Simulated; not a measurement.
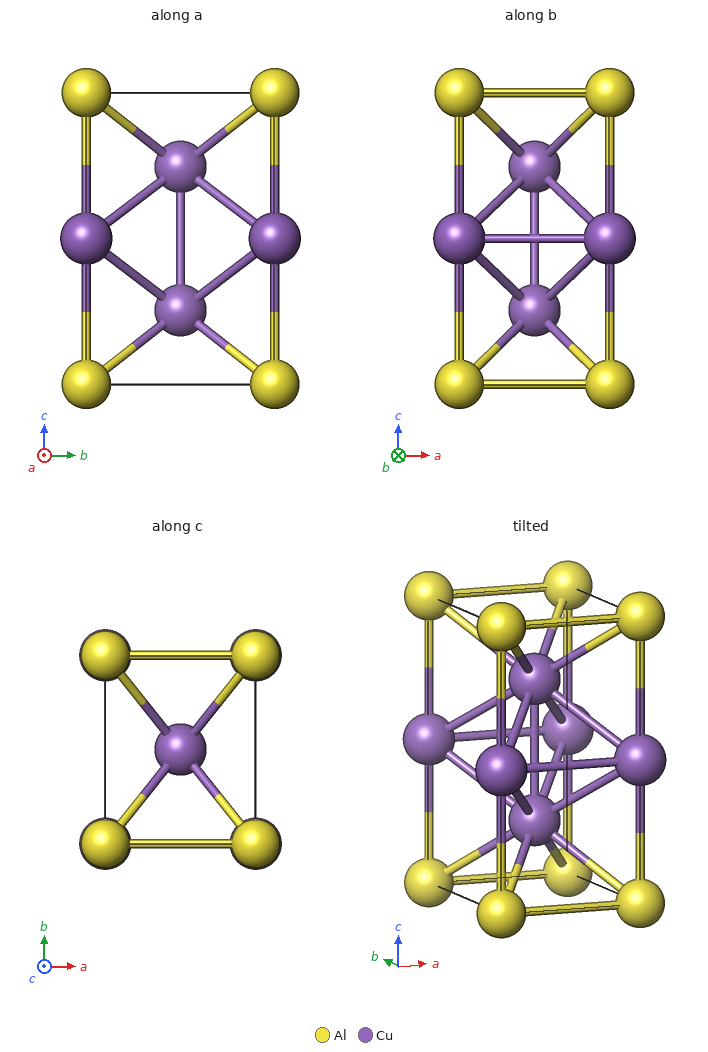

An orthographic ball-and-stick view of the structure, along the a axis, along the b axis, along the c axis and slightly off an axis. The conventional unit cell is drawn as a box.

Lattice parameters: a = 2.7485 Å, b = 3.4441 Å, c = 5.3279 Å, α = 90.000°, β = 90.000°, γ = 90.000°.

Q: Set out the cell and atoms as a CIF in P1 with every atom of the cell, with free fractional coordinates to two decimals.

A:
```cif
data_structure
_symmetry_space_group_name_H-M 'P 1'
_symmetry_Int_Tables_number 1
_cell_length_a 2.7485
_cell_length_b 3.4441
_cell_length_c 5.3279
_cell_angle_alpha 90.000
_cell_angle_beta 90.000
_cell_angle_gamma 90.000
_cell_volume 50.44
loop_
_atom_site_label
_atom_site_type_symbol
_atom_site_fract_x
_atom_site_fract_y
_atom_site_fract_z
_atom_site_occupancy
Al1 Al 0.00 0.00 0.00 1
Cu1 Cu 0.50 0.50 0.75 1
Cu2 Cu 0.50 0.50 0.25 1
Cu3 Cu 0.00 0.00 0.50 1
```

Provenance: a structure type filled with these elements by a generator (whether the compound takes this form wasn't checked). A relaxation with the program, DFT PBE, scalar-relativistic, plane waves, PAW gave the geometry drawn.

The PBE cell relaxation behind this (4 atoms in its input) took 2.6 min of wall time on one thread of Intel Xeon 6975P-C (Granite Rapids), with a peak memory of 0.84 GiB. Command: `dft run input.yaml --threads 1 --pin off --max-ram 2560MiB --backend cpu --events-out ev --progress --plain --runs-dir out`. The host was shared, and the program was a development build.
